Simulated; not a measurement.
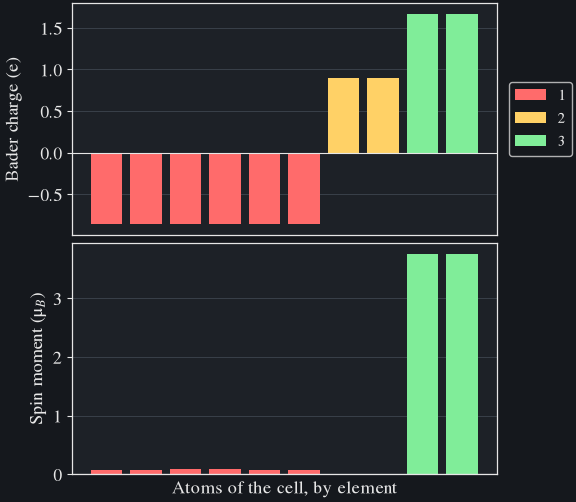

Bader charges of the atoms (positive: electrons lost), with their spin moments below.

Structure: RbCrF3, space group Pm-3m, 10 atoms in the cell, a structure borrowed from another compound.

DFT with r2SCAN, PAW plane waves, Ueff = 5.12 eV on Cr d, spin-polarised, 3×4×3 k mesh, 500 eV cutoff, Fermi-Dirac smearing of 0.1 eV.

> Which number is which element?

1 is F; 2 is Rb; 3 is Cr. The Bader charges are Cr +1.67 e, Rb +0.90 e and F −0.86 e.

The structure was built from a prototype or by substitution, so it need not be a known phase. The atoms aren't at rest in this cell (largest force 1.3 eV/Å), so the relaxed material can differ.

Timing: the run behind this (10 atoms in its input) took 2.2 min (wall time) on 2 threads (processor not recorded). The program was a development build.
